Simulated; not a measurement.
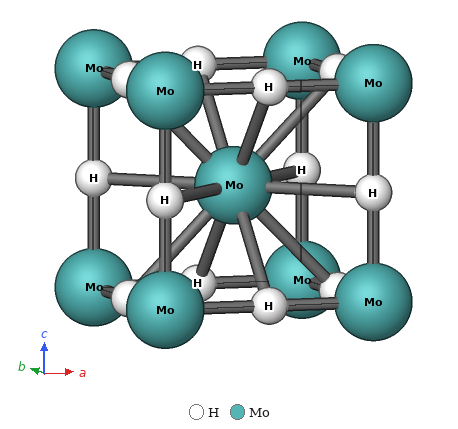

The figure gives a ball-and-stick picture of the atoms, viewed slightly off an axis. The frame is the conventional unit cell; atoms at its boundary are shown with their periodic copies. Cell: a = 3.47 Å, b = 3.47 Å, c = 3.47 Å, α = 90.00°, β = 90.00°, γ = 90.00°.

The structure comes from a structure type filled with these elements by a generator (whether the compound takes this form wasn't checked). Earlier steps of the study may have refined or changed the cell and positions. It was run through an electronic-structure code as a DFT input.

### What can be read from this drawing?

The compound is Mo2H3. Its lattice is primitive cubic, its space group Pm-3m (No. 221). In the cell are 2 Mo, 3 H, which makes 1 formula unit. With all contacts inside bonding distance counted, the coordination numbers are Mo 6 to 12 (mean 9.0) and H 6. Some metal-metal contacts may not be counted.

Level of theory and settings: unnamed code, DFT PBE, scalar-relativistic, plane waves, PAW, plane-wave cutoff 420 eV, k-point mesh 12×12×12, Gaussian smearing of 0.1 eV, no spin polarisation.

### Classify it as metallic or gapped, with the value.

No gap: in this calculation bands cross the Fermi level.

### Give the Bader charge of each element.

Mo +0.61 to +0.73 e; H -0.45 e.

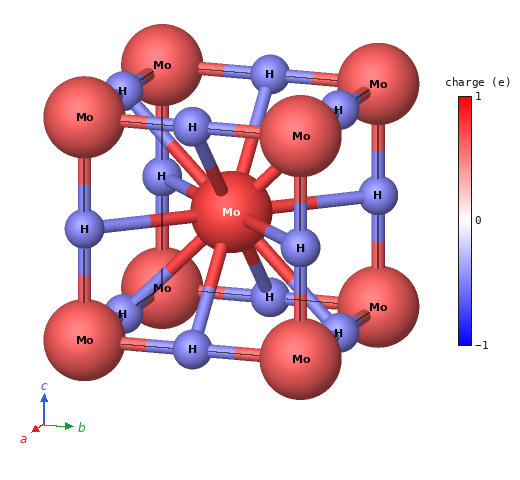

The atoms coloured by those charges. The run's cell of 5 atoms is drawn.

### Has the structure come to rest?

Yes. All forces vanish to within 0.01 eV/Å. The pressure is 0.0 GPa, close to zero.

Timing: the PBE single point behind this (5 atoms in its input) needed 62 s (wall time) on one thread of Intel Xeon Platinum 8259CL (Skylake/Cascade Lake), with a peak memory of 0.42 GiB. The command was `dft run input.yaml --threads 1 --pin off --max-ram 2560MiB --backend cpu --events-out ev --progress --plain --runs-dir out`. The host was shared with other jobs. The program was a development build.
